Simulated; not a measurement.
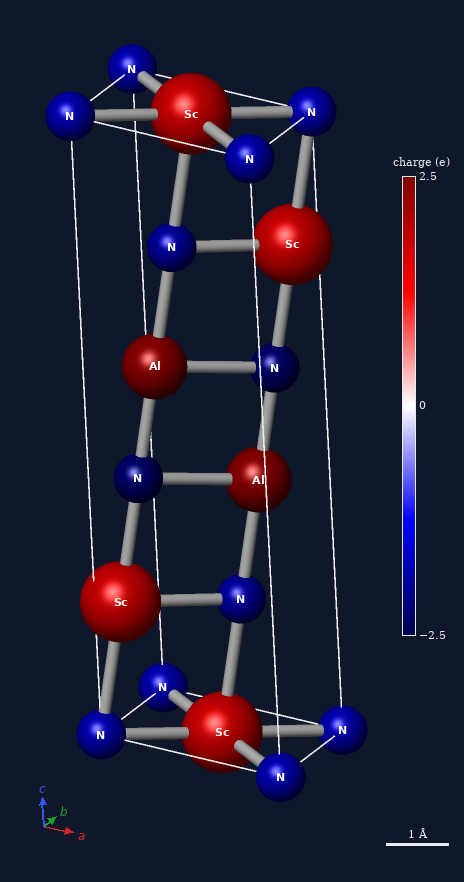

The figure gives a ball-and-stick picture of the atoms, viewed slightly off an axis. One cell (the run's own, in a reduced setting) is framed, with atoms on its boundary repeated. The atoms of this Sc$_{3}$Al$_{2}$N$_{5}$ cell are coloured by their Bader charge.

Calculation details: DFT PBE, scalar-relativistic, plane waves, PAW; a 420 eV plane-wave basis, k-points about 0.18 Å⁻¹ apart, Gaussian smearing of 0.01 eV, no spin polarisation.

**Which element is the most positive, and which the most negative?**

Most positive: Al; most negative: N. Charges: about Sc +1.8 e; Al +2.4 e; N -2.3 to -1.8 e.

Starting structure: a structure type filled with these elements by a generator (whether the compound takes this form wasn't checked). Earlier steps of the study, as a rule a relaxation of our own, may have changed the cell and positions, so they can lie some per cent off the listed ones. It went into a calculation with the program.

Run time: the PBE single point behind this (10 atoms in its input) took 3.1 min on 4 threads of Intel Xeon at 2.5 GHz (Skylake/Cascade Lake), with a peak memory of 2.4 GiB. The host was shared, and the program was a development build.
